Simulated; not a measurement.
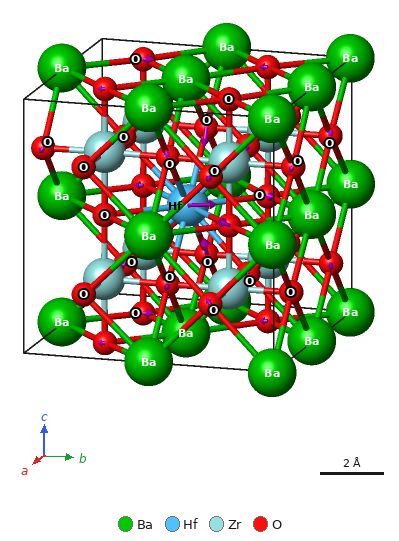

A relaxation of a defect cell of composition Ba₇HfZr₈O₂₄ (cell charge +2). The starting structure is drawn; purple arrows show the displacements, at their true length.

A ball-and-stick model of the cell of the calculation, reduced to other axes (origin shifted), seen slightly off an axis. Lengths and directions refer to the drawn axes.

The calculation used an electronic-structure code, DFT, PBEsol, PAW, plane waves. Set-up: plane-wave cutoff 420 eV; k-point mesh 1 × 1 × 1; mesh shifted by (0.25, 0.25, 0.25); no spin polarisation; atoms relaxed in a fixed cell; force threshold 0.03 eV/Å; at most 80 steps.

Question: What happened in the run?

Answer: The largest move is that of the Hf atom, 0.96 Å along [−1 2 0]. Largest moves by element: Hf 0.96 Å, O 0.72 Å, Ba 0.18 Å, Zr 0.15 Å. The lattice vectors keep their values. Near-neighbour distances that change, for instance: Hf–O 2.979 → 3.952 Å, Hf–O 2.952 → 3.863 Å, Hf–O 2.900 → 2.019 Å, Hf–O 2.993 → 3.871 Å. Bond angles that change, for instance: Hf–O–Zr 90.1° → 130.4°, Hf–O–Zr 90.8° → 129.8°, Ba–O–Hf 91.3° → 128.2°. The energy falls by 5.841 eV per cell of the calculation in 11 geometry steps. Largest force component: 1.3 eV/Å at the start, 0.015 eV/Å at the end.

Limits of the set-up: the periodic images lie only 8.4 Å apart, so the values are limited by the cell's size; the cell is charged, on a uniform background, and energies carry no finite-size correction.

Time and hardware: a run of the PBEsol relaxation behind this (40 atoms in its input) needed 48 s of wall time on 7 threads of Arm Neoverse V2. The command was `dft run in.yaml --threads 7 --pin off --max-ram 13300MiB --runs-dir r --events-out ev --progress --plain`. The host was shared, and the program was a development build.
